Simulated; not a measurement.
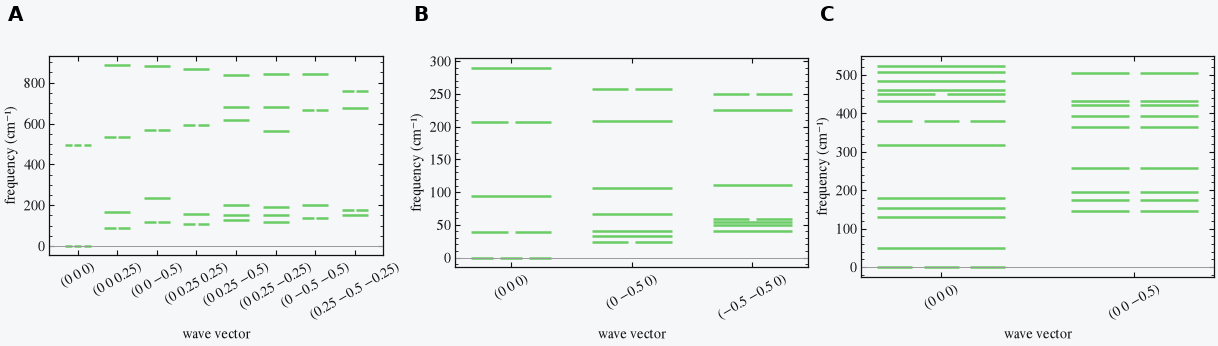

Each panel shows the phonon frequencies at several wave vectors (in fractions of the reciprocal vectors of the given cell) for one of these solids: MgI₂, P-4m2 (No. 115), 48.1 Å³/atom; NaH, Fm-3m (No. 225), 14.1 Å³/atom; Si, Cmcm (No. 63), 22.0 Å³/atom.

Computed with an electronic-structure code: harmonic phonon frequencies at the irreducible points of a q mesh with atoms at rest in the given cell, q in fractions of the reciprocal cell vectors, no long-range term at q = 0, imaginary frequencies are negative, the first points where there are many; plane waves with PAW datasets. Level: PBE, no spin polarisation.

Match the panels to the solids.

Answer. A is NaH (modes from 0.0 to 886.8 cm⁻¹); B is MgI₂ (modes from 0.0 to 290.0 cm⁻¹); C is Si (modes from 0.0 to 523.1 cm⁻¹).

For MgI₂, limits of the calculation: vibrations at or below zero.

For Si, limits of the calculation: a crossing between the sampled k points may be missed; response not fully shown to be converged on the k mesh.

Cost: 3 timed runs behind this (PBE phonon) needed 76 s to 17 min of wall time each, on one thread of Arm Neoverse V1 or Arm Neoverse V2. The hosts were shared, so the times are rough. The program was a development build.
